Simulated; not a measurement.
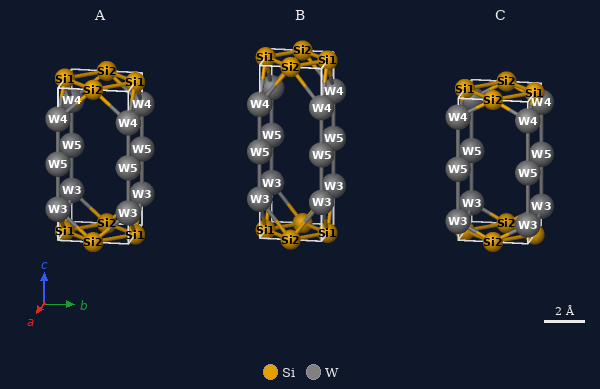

3 geometries from one relaxation of a crystal of Si₂W₃ (a generated structure, set up in P4/mmm) (coarse preliminary run), in shuffled order. The picture is a ball-and-stick view of the cell of the calculation, seen slightly off an axis.

The calculation used DFT PBE, scalar-relativistic, plane waves, PAW. Settings: plane-wave cutoff 420 eV; k-point mesh 6 × 6 × 4; occupations gaussian; smearing width 0.1 eV; no spin polarisation; cell and atoms relaxed; force threshold 0.04 eV/Å; at most 70 steps.

Question: Put them in the order of the run, from the start to the converged end.

Answer: C, A, B. They are steps 0, 3, 14, at +3799 meV per atom, +189 meV per atom relative to the last. The largest moves relative to the cell, 0.83 Å, are those of W3 and W4. W4 goes along −c. Si stays in place. Cell: a = b 3.577 → 3.175 Å (−11.2 %), c 7.424 → 9.031 Å (+21.6 %). Volume −4.2 %. Some distances before and after: W3–W4 1.975 → 4.072 Å, Si1–W3 2.043 → 2.582 Å, W3–W3 3.577 → 3.175 Å, Si1–Si2 2.530 → 2.245 Å. Near contacts open: W3–W4 (1.98 → 4.07 Å). Among the angles between lasting bonds that change: Si1–W3–Si1 122.2° → 75.9°, Si1–W3–W5 118.9° → 142.1°. The space group stays P4/mmm (No. 123). Over 11 accepted moves (14 points after the start) the energy falls by 3799 meV per atom. Largest force component: 37 eV/Å at the start, 0.016 eV/Å at the end. The pressure goes from 97.47 to 0.03 GPa. The line search rejected the trial step at point 9 of the run, counted from 0. The SCF was repeated twice at an unchanged geometry on a basis and grid sized afresh for the cell, which shifted the energy by 4.5 meV per atom at most. The run took 78 s on 1 thread of Intel(R) Xeon(R) Platinum 8259CL CPU @ 2.50GHz (Skylake/Cascade Lake) (shared host), peak memory 0.42 GiB.
